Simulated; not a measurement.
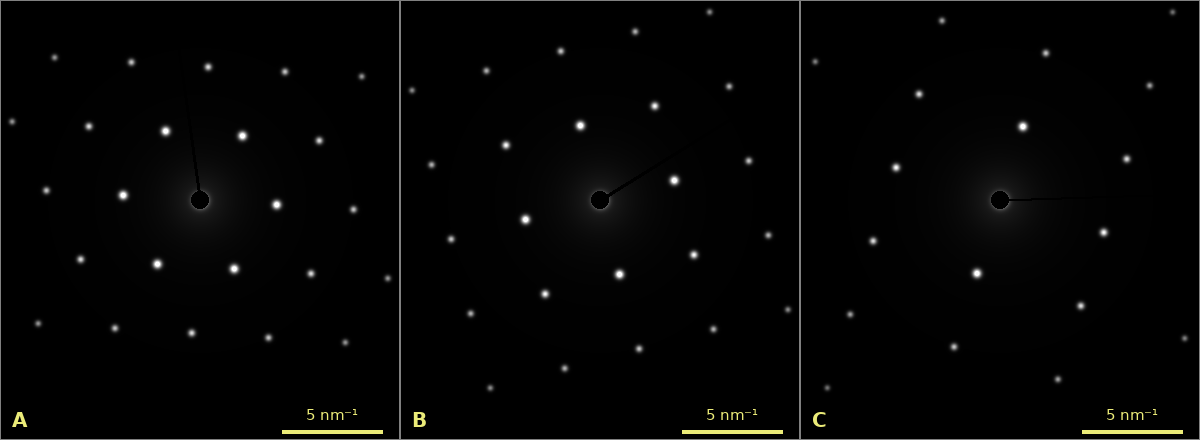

Computed electron diffraction patterns, 120 kV, single scattering only, B = 0.5 Å².

All three come from Sc, space group Im-3m (No. 229), a = 3.68 Å. Structure: coordinates from a relaxation with DFT, PBE, plane waves (420 eV) with PAW, scalar-relativistic; the starting structure was generated, so it need not be a known form of this composition.

Assign the zone axes [001], [110], [111] to A, B and C.

A is [111]: hexagonal net of -1 1 0 at d = 2.60 Å and -1 0 1 at d = 2.60 Å, at 60.0°. B is [001]: square net of 1 -1 0 at d = 2.60 Å and 1 1 0 at d = 2.60 Å, at 90.0°. C is [110]: rectangular net of 1 -1 0 at d = 2.60 Å and 0 0 2 at d = 1.84 Å, at 90.0°.

A run of the PBE relaxation behind this took 5.3 s (wall time) on 2 threads of Arm Neoverse V1, with a peak memory of 0.29 GiB. The host was shared, so the time is rough. The program was a development build.
